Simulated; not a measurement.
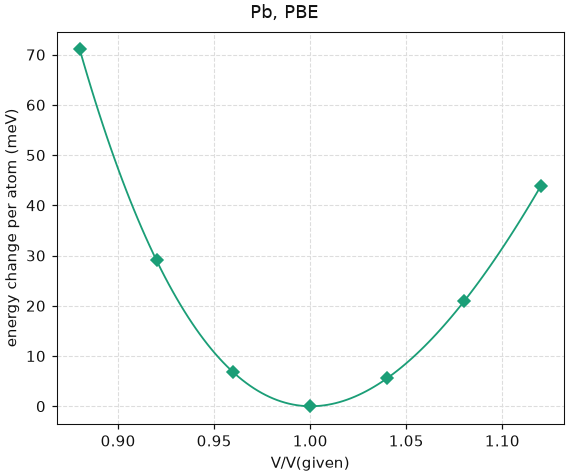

Plotted: energy change per atom against V/V(given) for Pb, space group Pm-3m (No. 221).

Structure:
```xyz
1
Lattice="3.2517 0.0000 0.0000 0.0000 3.2517 0.0000 0.0000 0.0000 3.2517" Properties=species:S:1:pos:R:3 pbc="T T T"
Pb    0.0000    0.0000    0.0000
```

How it was computed, with an electronic-structure code: plane-wave DFT, scalar-relativistic PAW made under PBE with cores redone for the functional, no dispersion; the given relaxed cell is scaled uniformly, energy at zero smearing counts from the unscaled cell, pressure at the given Fermi-Dirac smearing is positive in compression. Level: PBE, no spin polarisation.

| setting | value |
| --- | --- |
| wave cutoff | 420 eV |
| smearing width | 0.1 eV |
| k mesh | 16×16×16 |

V(given) is 34.38 Å³/atom.

From this curve and the settings, what does the calculation give for the pressure at the same points?

The pressure falls from 6.30 GPa at V/V(given) 0.88 to −2.99 GPa at 1.12, and changes sign near 1.00.

| V/V(given) | pressure (GPa) |
| --- | --- |
| 0.88 | 6.30 |
| 0.92 | 3.72 |
| 0.96 | 1.68 |
| 1.00 | 0.08 |
| 1.04 | −1.19 |
| 1.08 | −2.19 |
| 1.12 | −2.99 |

Time and hardware: 7 timed runs behind this (PBE equation of state) took 5 to 6.4 s of wall time each (median 5.9 s), on one thread (processor not recorded). The program was a development build.
